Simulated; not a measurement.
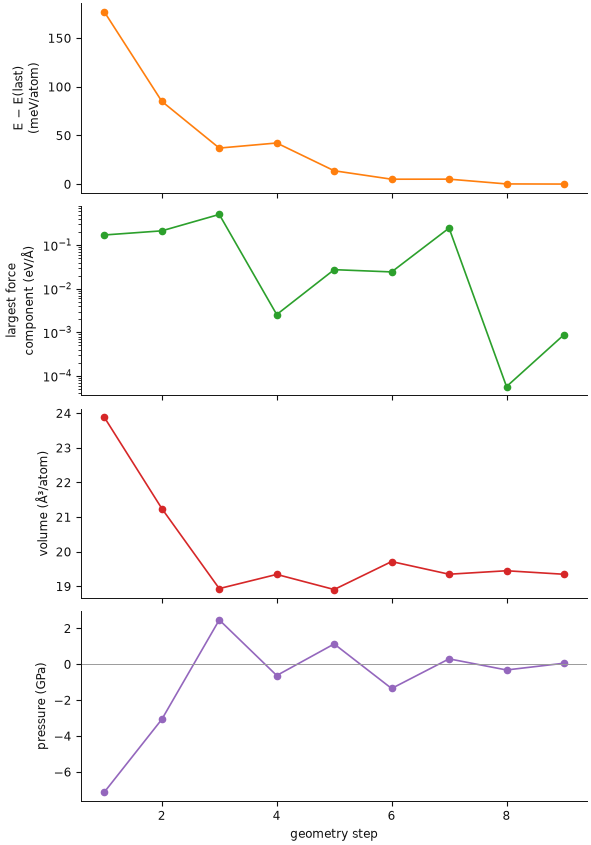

History of a geometry optimisation. Atoms and cell relax. A closing SCF on a freshly chosen basis isn't drawn.

Ge (R-3m, 2 atoms in the cell); DFT r2SCAN, scalar-relativistic, plane waves, PAW; cutoff 500 eV, 6×6×6 k-mesh, Gaussian smearing of 0.1 eV.

> How did it end, and what did it gain?

The optimisation met its thresholds at geometry 9, counting the start as the first. The energy fell by about 180 meV/atom from the first step to the last. Steps 4 and 7 went uphill and were rejected by the line search. The largest force component goes from about 0.17 eV/Å at the start to 9 × 10⁻⁴ eV/Å at the end, with a peak of 0.51 eV/Å at step 3.

> What happens to the cell?

The volume shrinks from 23.9 to 19.3 Å³ per atom (−19 %), overshooting to 18.9 at step 5, as the pressure goes from −7.1 GPa to about 0 GPa. The start was expanded.

> By which step was nine tenths of the energy gained?

By step 5 of 9.

The r2SCAN cell relaxation behind this (2 atoms in its input) took 54 s on one thread (processor not recorded). The program was a development build.
